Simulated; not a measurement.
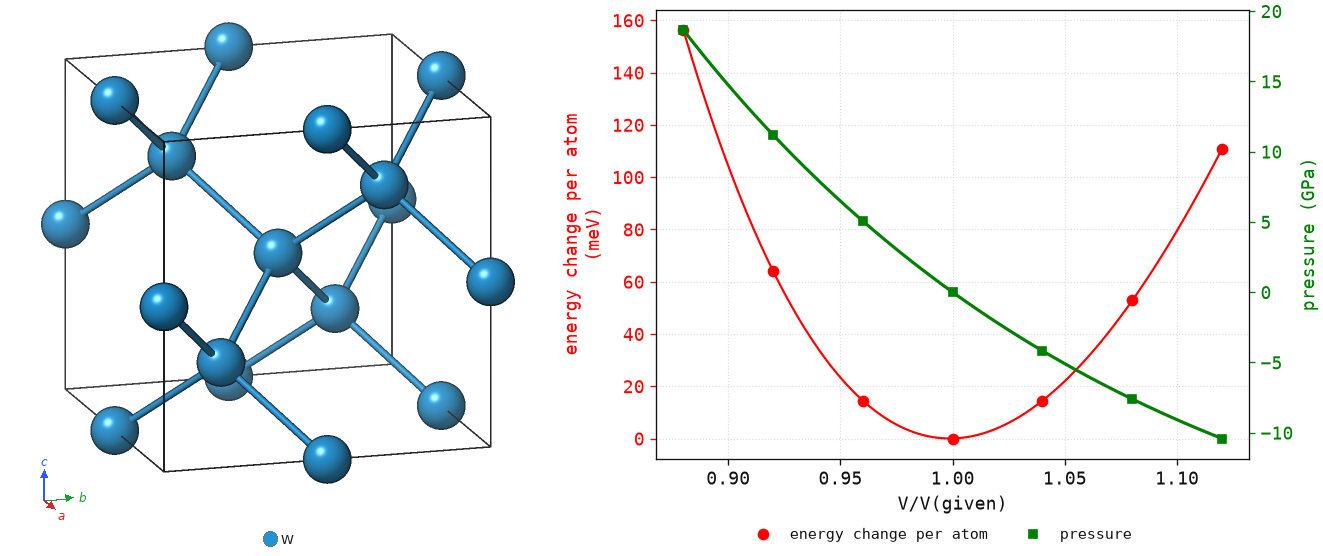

The figure shows the energy change per atom and pressure against V/V(given) for W, space group Fd-3m (No. 227). The conventional cell is drawn beside the plot.

Cell as given: a = 4.149 Å, b = 4.149 Å, c = 4.149 Å, α = 60.00°, β = 60.00°, γ = 60.00°; 2 atoms.

Method: plane-wave DFT, scalar-relativistic PAW made under PBE with cores redone for the functional, no dispersion; the given relaxed cell is scaled uniformly, energy at zero smearing counts from the unscaled cell, pressure at the given Fermi-Dirac smearing is positive in compression. Level: RPBE, no spin polarisation.

wave cutoff 420 eV; smearing width 0.1 eV; k mesh 11×11×11.

V(given) is 25.25 Å³/atom.

Question: What equilibrium volume and bulk modulus follow from the curve?

Answer: A third-order Birch–Murnaghan fit gives V0 = 25.22 Å³/atom, B0 = 115 GPa and B′ = 3.8.

Question: Read off the course of the pressure.

Answer: It falls from 18.65 GPa at V/V(given) 0.88 to −10.42 GPa at 1.12, and changes sign near 1.00.

The computed values:

| V/V(given) | energy change per atom (meV) | pressure (GPa) |
| --- | --- | --- |
| 0.88 | 156 | 18.65 |
| 0.92 | 64 | 11.18 |
| 0.96 | 14 | 5.05 |
| 1.00 | 0 | −0.01 |
| 1.04 | 14 | −4.18 |
| 1.08 | 53 | −7.61 |
| 1.12 | 111 | −10.42 |

Cost: 7 timed runs behind this (RPBE equation of state; inputs of 2 atoms) needed 0.67 to 0.92 s of wall time each (median 0.78 s), on 2 threads of Intel Xeon 6975P-C (Granite Rapids). The hosts were shared, so the times are rough. The program was a development build.
